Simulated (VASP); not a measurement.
Run report: CsBi, geometry relaxation (part 1 of 3)

CsBi (2 atoms in the cell), computed with Kohn-Sham DFT of a periodic cell, PBE, VASP PAW PBE potentials, recommended, no spin polarisation (VASP 6.6.1).

The structure was built on a prototype by a generator; it need not be a known phase. It belongs to a series of runs on one base structure; here: pressure_gpa = 5.

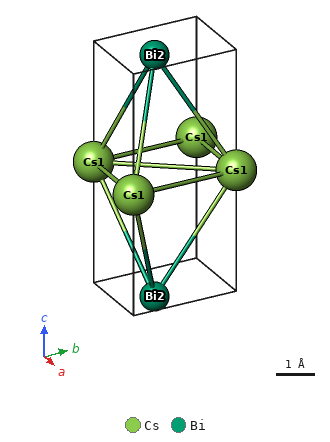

**Figure 1.** The structure as given in the input (ball-and-stick view of the cell of the calculation, seen slightly off an axis; atoms are numbered from 1 in the order of the input).

### Key numbers

- outcome: converged
- space group (tolerance 0.01 Å): P-6m2 (187)
- electrons treated: 24
- free energy: −4.6911 eV
- Fermi energy: 5.848 eV
- gap on the k-point mesh: none (metallic)
- pressure: 5.00 GPa
- final volume: 70.59 Å³
- largest force (length of the vector) at the end: under 0.001 eV/Å
- final cell: a = 3.593 Å, b = 3.593 Å, c = 6.315 Å, α = 90.00°, β = 90.00°, γ = 120.00°
- hardware: 1 thread of Intel Xeon (Granite Rapids), 176 GiB of memory available, shared host
- wall time: 6.7 min
- peak memory: 0.31 GiB

### Notes

Spin–orbit coupling is left out, which matters for Bi. The cell was relaxed to the target pressure of the input; what is minimised is then the enthalpy E + pV. The volume changed by more than 5 % on the plane waves of the start, so the result carries a basis error; a second relaxation from the end is advised.

### INCAR
```
PREC     = Accurate       # precision mode
ENCUT    = 600            # plane-wave cutoff, eV
EDIFF    = 1E-6           # SCF threshold, eV
ISMEAR   = -1             # smearing method
SIGMA    = 0.05           # smearing width, eV
LREAL    = F              # projectors in reciprocal space
LASPH    = T              # aspherical terms in the spheres
NELM     = 60             # most SCF steps
ALGO     = Fast           # electronic algorithm
ISIF     = 3              # what is computed and relaxed
LWAVE    = F              # write WAVECAR
LCHARG   = F              # write CHGCAR
GGA      = PE             # functional
IBRION   = 2              # ionic algorithm
NSW      = 40             # ionic steps
EDIFFG   = -0.01          # ionic threshold
PSTRESS  = 50
```

### KPOINTS
```
Automatic mesh
0
Gamma
  8 8 4
```

### POSCAR
```
CsBi
1.0
    3.8748200000      0.0000000000      0.0000000000
   -1.9374100000      3.3556900000      0.0000000000
    0.0000000000      0.0000000000      6.5400200000
Cs Bi
1 1
Direct
    0.0000000000      0.0000000000      0.5000000000
    0.6666700000      0.3333300000      0.0000000000
```

Run as:
```bash
cat potpaw_PBE.64/Cs_sv/POTCAR potpaw_PBE.64/Bi_d/POTCAR > POTCAR
mpirun -np 1 vasp_std > vasp.out
```

### OSZICAR
```
N       E                     dE             d eps       ncg     rms          rms(c)
DAV:   1     0.220873274263E+03    0.22087E+03   -0.12940E+04  2016   0.164E+03
DAV:   2     0.152897100760E+02   -0.20558E+03   -0.20332E+03  2184   0.373E+02
DAV:   3    -0.459290582584E+01   -0.19883E+02   -0.19777E+02  2584   0.120E+02
DAV:   4    -0.500317791340E+01   -0.41027E+00   -0.41018E+00  2576   0.216E+01
DAV:   5    -0.501479923461E+01   -0.11621E-01   -0.11621E-01  2976   0.308E+00    0.152E+00
RMM:   6    -0.491393247647E+01    0.10087E+00   -0.77056E-02  2051   0.190E+00    0.855E-01
RMM:   7    -0.487544321414E+01    0.38489E-01   -0.21366E-01  2220   0.258E+00    0.286E-01
RMM:   8    -0.487670980637E+01   -0.12666E-02   -0.14985E-02  2049   0.117E+00    0.103E-01
RMM:   9    -0.487683244886E+01   -0.12264E-03   -0.51206E-03  2249   0.646E-01    0.263E-02
RMM:  10    -0.487689036158E+01   -0.57913E-04   -0.10349E-03  2500   0.327E-01    0.193E-02
RMM:  11    -0.487691034444E+01   -0.19983E-04   -0.20767E-04  2398   0.143E-01    0.600E-03
RMM:  12    -0.487691191250E+01   -0.15681E-05   -0.51213E-05  2498   0.704E-02    0.487E-03
RMM:  13    -0.487691216080E+01   -0.24830E-06   -0.11937E-05  1901   0.296E-02    0.311E-03
RMM:  14    -0.487691144144E+01    0.71936E-06   -0.36846E-06  1612   0.163E-02
   1 F= -.22230890E+01 E0= -.22204766E+01  d E =-.222309E+01
       N       E                     dE             d eps       ncg     rms          rms(c)
DAV:   1    -0.144875405745E+02   -0.96106E+01   -0.22169E+02  2240   0.165E+02    0.165E+01
RMM:   2    -0.581912693216E+01    0.86684E+01   -0.19774E+01  2045   0.564E+01    0.594E+00
RMM:   3    -0.456807149034E+01    0.12511E+01   -0.53064E+00  2129   0.225E+01    0.113E+00
RMM:   4    -0.462507768979E+01   -0.57006E-01   -0.10219E+00  2546   0.890E+00    0.649E-01
RMM:   5    -0.464092686038E+01   -0.15849E-01   -0.13621E-01  2267   0.457E+00    0.268E-01
RMM:   6    -0.464592016251E+01   -0.49933E-02   -0.51021E-02  2525   0.238E+00    0.163E-01
RMM:   7    -0.464639027373E+01   -0.47011E-03   -0.90588E-03  2519   0.123E+00    0.627E-02
RMM:   8    -0.464650597502E+01   -0.11570E-03   -0.23398E-03  2513   0.531E-01    0.362E-02
RMM:   9    -0.464652160693E+01   -0.15632E-04   -0.51146E-04  2100   0.296E-01    0.359E-02
RMM:  10    -0.464650201297E+01    0.19594E-04   -0.18037E-04  2470   0.188E-01    0.692E-03
RMM:  11    -0.464650547896E+01   -0.34660E-05   -0.57322E-05  2322   0.738E-02    0.267E-03
RMM:  12    -0.464650657279E+01   -0.10938E-05   -0.74057E-06  1659   0.343E-02    0.595E-03
RMM:  13    -0.464650584318E+01    0.72961E-06   -0.28060E-06  1414   0.176E-02
   2 F= -.24672493E+01 E0= -.24641258E+01  d E =-.244160E+00
       N       E                     dE             d eps       ncg     rms          rms(c)
DAV:   1    -0.478621068044E+01   -0.13970E+00   -0.25101E+00  2488   0.220E+01    0.150E+00
RMM:   2    -0.470919169253E+01    0.77019E-01   -0.13490E-01  2066   0.481E+00    0.642E-01
RMM:   3    -0.469333745931E+01    0.15854E-01   -0.77131E-02  2025   0.335E+00    0.776E-02
RMM:   4    -0.469377878515E+01   -0.44133E-03   -0.75631E-03  2352   0.854E-01    0.478E-02
RMM:   5    -0.469393981767E+01   -0.16103E-03   -0.17733E-03  2650   0.445E-01    0.501E-02
RMM:   6    -0.469406795018E+01   -0.12813E-03   -0.74786E-04  2070   0.368E-01    0.576E-02
RMM:   7    -0.469395845762E+01    0.10949E-03   -0.31149E-04  2268   0.238E-01    0.147E-02
RMM:   8    -0.469396191787E+01   -0.34602E-05   -0.57776E-05  2471   0.836E-02    0.102E-02
RMM:   9    -0.469396144703E+01    0.47084E-06   -0.74486E-06  1817   0.298E-02
   3 F= -.24709618E+01 E0= -.24680294E+01  d E =-.247873E+00
       N       E                     dE             d eps       ncg     rms          rms(c)
DAV:   1    -0.482707366306E+01   -0.13311E+00   -0.55538E+00  2072   0.209E+01    0.165E+00
RMM:   2    -0.472938532213E+01    0.97688E-01   -0.13166E-01  2029   0.331E+00    0.944E-01
RMM:   3    -0.468680146094E+01    0.42584E-01   -0.98256E-02  2033   0.264E+00    0.156E-01
RMM:   4    -0.468772278090E+01   -0.92132E-03   -0.16681E-02  2287   0.146E+00    0.515E-02
RMM:   5    -0.468800132601E+01   -0.27855E-03   -0.38773E-03  2297   0.607E-01    0.376E-02
RMM:   6    -0.468803366867E+01   -0.32343E-04   -0.78184E-04  2212   0.336E-01    0.113E-02
RMM:   7    -0.468805857724E+01   -0.24909E-04   -0.34489E-04  2493   0.174E-01    0.141E-02
RMM:   8    -0.468805823934E+01    0.33790E-06   -0.71321E-05  2467   0.882E-02    0.647E-03
RMM:   9    -0.468805863200E+01   -0.39265E-06   -0.14505E-05  2026   0.354E-02    0.468E-03
RMM:  10    -0.468805765286E+01    0.97913E-06   -0.28214E-06  1475   0.237E-02
   4 F= -.24875661E+01 E0= -.24849631E+01  d E =-.166043E-01
       N       E                     dE             d eps       ncg     rms          rms(c)
DAV:   1    -0.468982343801E+01   -0.17648E-02   -0.23894E-01  2480   0.441E+00    0.345E-01
RMM:   2    -0.468557913280E+01    0.42443E-02   -0.55749E-03  2034   0.714E-01    0.195E-01
RMM:   3    -0.468374963498E+01    0.18295E-02   -0.43644E-03  2033   0.567E-01    0.318E-02
RMM:   4    -0.468380650146E+01   -0.56866E-04   -0.82064E-04  2321   0.295E-01    0.100E-02
RMM:   5    -0.468382040290E+01   -0.13901E-04   -0.17318E-04  2390   0.125E-01    0.794E-03
RMM:   6    -0.468382271417E+01   -0.23113E-05   -0.31793E-05  2148   0.661E-02    0.346E-03
RMM:   7    -0.468382278035E+01   -0.66176E-07   -0.13216E-05  2197   0.362E-02    0.194E-03
RMM:   8    -0.468382290011E+01   -0.11976E-06   -0.28568E-06  1399   0.173E-02
   5 F= -.24881212E+01 E0= -.24855818E+01  d E =-.171594E-01
       N       E                     dE             d eps       ncg     rms          rms(c)
DAV:   1    -0.468333474958E+01    0.48803E-03   -0.32905E-03  2824   0.520E-01    0.398E-02
RMM:   2    -0.468327796398E+01    0.56786E-04   -0.74469E-05  2041   0.832E-02    0.225E-02
RMM:   3    -0.468325347942E+01    0.24485E-04   -0.62713E-05  2027   0.669E-02    0.362E-03
RMM:   4    -0.468325487468E+01   -0.13953E-05   -0.11507E-05  2124   0.345E-02    0.118E-03
RMM:   5    -0.468325509198E+01   -0.21730E-06   -0.28815E-06  1439   0.160E-02
   6 F= -.24881183E+01 E0= -.24855856E+01  d E =-.171565E-01
       N       E                     dE             d eps       ncg     rms          rms(c)
DAV:   1    -0.470094224821E+01   -0.17687E-01   -0.16798E-01  2168   0.558E+00    0.391E-01
RMM:   2    -0.469574078989E+01    0.52015E-02   -0.93281E-03  2077   0.123E+00    0.166E-01
RMM:   3    -0.469466873471E+01    0.10721E-02   -0.49306E-03  2030   0.837E-01    0.204E-02
RMM:   4    -0.469468915544E+01   -0.20421E-04   -0.49753E-04  2351   0.214E-01    0.123E-02
RMM:   5    -0.469469716663E+01   -0.80112E-05   -0.10019E-04  2558   0.106E-01    0.113E-02
RMM:   6    -0.469470035306E+01   -0.31864E-05   -0.34098E-05  2086   0.812E-02    0.115E-02
RMM:   7    -0.469469678893E+01    0.35641E-05   -0.14293E-05  2080   0.500E-02    0.229E-03
RMM:   8    -0.469469707388E+01   -0.28495E-06   -0.30831E-06  1515   0.215E-02
   7 F= -.24882136E+01 E0= -.24857281E+01  d E =-.952600E-04
       N       E                     dE             d eps       ncg     rms          rms(c)
DAV:   1    -0.469174609881E+01    0.29507E-02   -0.16919E-02  2280   0.176E+00    0.124E-01
RMM:   2    -0.469122092871E+01    0.52517E-03   -0.93641E-04  2070   0.388E-01    0.524E-02
RMM:   3    -0.469111615688E+01    0.10477E-03   -0.48947E-04  2028   0.262E-01    0.647E-03
RMM:   4    -0.469112254945E+01   -0.63926E-05   -0.50930E-05  2331   0.670E-02    0.388E-03
RMM:   5    -0.469112411712E+01   -0.15677E-05   -0.99902E-06  2224   0.322E-02    0.360E-03
RMM:   6    -0.469112538328E+01   -0.12662E-05   -0.38193E-06  1528   0.272E-02    0.384E-03
RMM:   7    -0.469112496675E+01    0.41653E-06   -0.14437E-06  1138   0.167E-02
   8 F= -.24882370E+01 E0= -.24857364E+01  d E =-.118692E-03
```

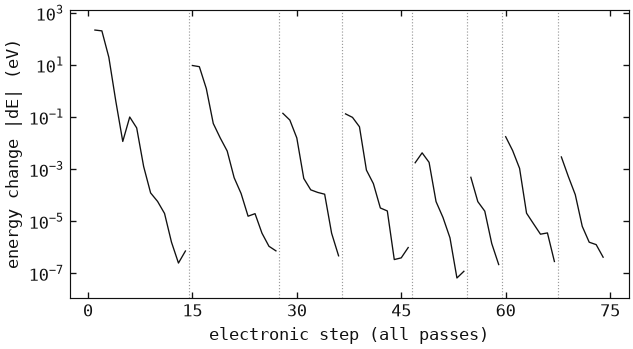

**Figure 2.** Convergence of the self-consistent field: energy change |dE| against the electronic step. Each stretch between dotted lines is the SCF of one geometry step of a relaxation. The 8 ionic steps take 5 to 14 electronic steps each. The density is held fixed in the first few steps, and dE rises again when its update begins.

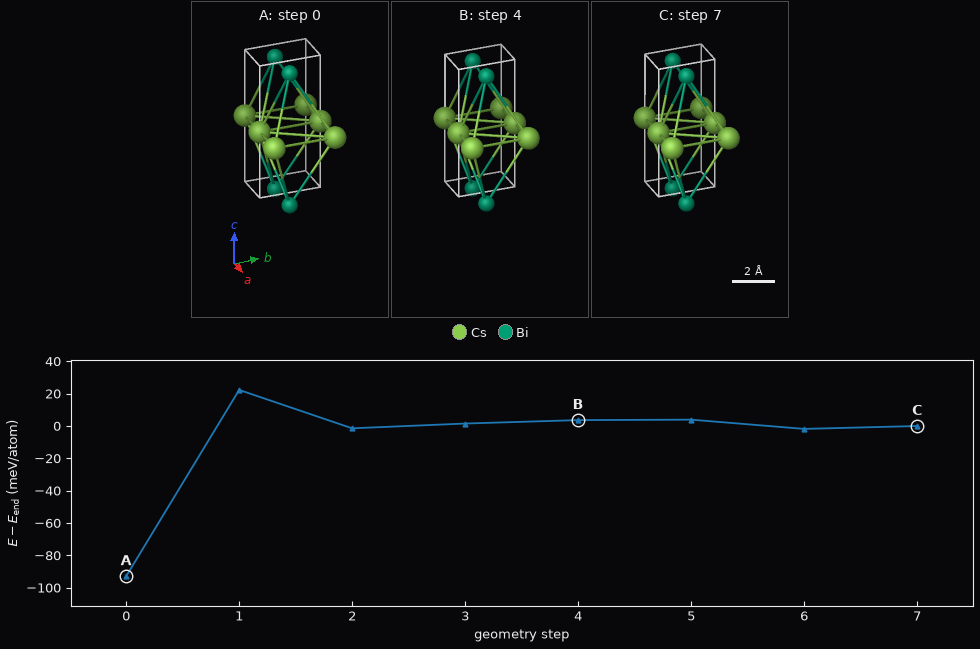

**Figure 3.** Frames of the relaxation (ball-and-stick view of the cell of the calculation, repeated 2 × 1 × 1, seen slightly off an axis) above the curves, on which the letters mark them (steps are counted from 0).

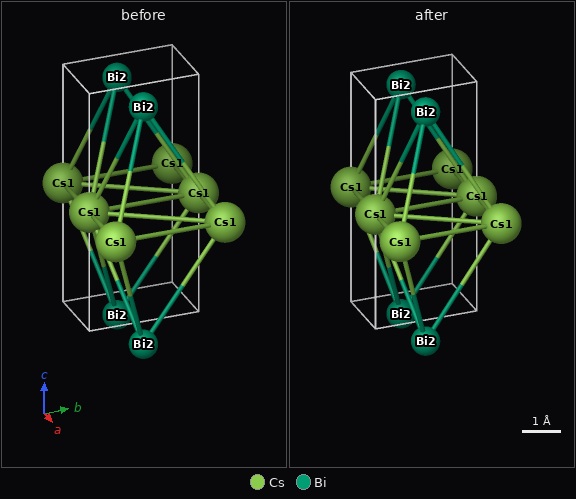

**Figure 4.** Before (left) and after (right) the relaxation, at one scale (ball-and-stick view of the cell of the calculation, repeated 2 × 1 × 1, seen slightly off an axis). The atoms keep their places relative to the cell (all moves are under 0.005 Å). The volume changes by −17.0 %, with a = b 3.875 → 3.593 Å (−7.3 %), c 6.540 → 6.315 Å (−3.4 %). Among the contacts that change: Cs1–Cs1 3.875 → 3.593 Å, Cs1–Bi2 3.962 → 3.778 Å. Among the angles that change: Cs1–Bi2–Cs1 111.2° → 113.4°. The space group stays P-6m2 (No. 187). Over 7 geometry steps the energy rises by 92.9 meV per atom. (Atoms are counted from 1 in the order of the input.)

### Parts of OUTCAR
```
PREC = Accurate
   ENCUT = 600
   EDIFF = 1E-6
   ISMEAR = -1
   LREAL = F
   LASPH = T
   NELM = 60
   ISIF = 3
   GGA = PE
   IBRION = 2
   NSW = 40
   EDIFFG = -0.01
   PSTRESS = 50

 ion  position               nearest neighbor table
   1  0.000  0.000  0.500-
   2  0.667  0.333  0.000-

  LATTYP: Found a hexagonal cell.
 ALAT       =     3.8748200000
 C/A-ratio  =     1.6878254990

  Lattice vectors:

 A1 = (   3.8748200000,   0.0000000000,   0.0000000000)
 A2 = (  -1.9374100000,   3.3556900000,   0.0000000000)
 A3 = (   0.0000000000,   0.0000000000,   6.5400200000)

Analysis of symmetry for initial positions (statically):
=====================================================================
 Subroutine PRICEL returns:
 Original cell was already a primitive cell.

 Routine SETGRP: Setting up the symmetry group for a
 hexagonal supercell.

 Subroutine GETGRP returns: Found  4 space group operations
 (whereof  4 operations were pure point group operations)
 out of a pool of 24 trial point group operations.

The static configuration has the point symmetry C_2v.

Analysis of symmetry for dynamics (positions and initial velocities):
=====================================================================
 Subroutine PRICEL returns:
 Original cell was already a primitive cell.

 Routine SETGRP: Setting up the symmetry group for a
 hexagonal supercell.

 Subroutine GETGRP returns: Found  4 space group operations
 (whereof  4 operations were pure point group operations)
 out of a pool of 24 trial point group operations.

The dynamic configuration has the point symmetry C_2v.

 Subroutine INISYM returns: Found  4 space group operations
 (whereof  4 operations are pure point group operations),
 and found     1 'primitive' translations

----------------------------------------------------------------------------------------

                                     Primitive cell

  volume of cell :      85.0379

  direct lattice vectors                    reciprocal lattice vectors
     3.874820000  0.000000000  0.000000000     0.258076504  0.149000653  0.000000000
    -1.937410000  3.355690000  0.000000000     0.000000000  0.298001305  0.000000000
     0.000000000  0.000000000  6.540020000     0.000000000  0.000000000  0.152904731

  length of vectors
     3.874820000  3.874817787  6.540020000     0.298001135  0.298001305  0.152904731

  position of ions in fractional coordinates (direct lattice)
     0.000000000  0.000000000  0.500000000
     0.666670000  0.333330000  0.000000000

  ion indices of the primitive-cell ions
   primitive index   ion index
                 1           1
                 2           2

----------------------------------------------------------------------------------------

 KPOINTS: Automatic mesh

Automatic generation of k-mesh.
 Grid dimensions read from file:
 generate k-points for:    8    8    4

 Generating k-lattice:

  Cartesian coordinates                     Fractional coordinates (reciprocal lattice)
     0.032259563  0.018625082  0.000000000     0.125000000  0.000000000  0.000000000
     0.000000000  0.037250163  0.000000000     0.000000000  0.125000000  0.000000000
     0.000000000  0.000000000  0.038226183     0.000000000  0.000000000  0.250000000

  Length of vectors
     0.037250142  0.037250163  0.038226183

  Shift w.r.t. Gamma in fractional coordinates (k-lattice)
     0.000000000  0.000000000  0.000000000

 Subroutine IBZKPT returns following result:
 ===========================================

 Found     63 irreducible k-points:
```
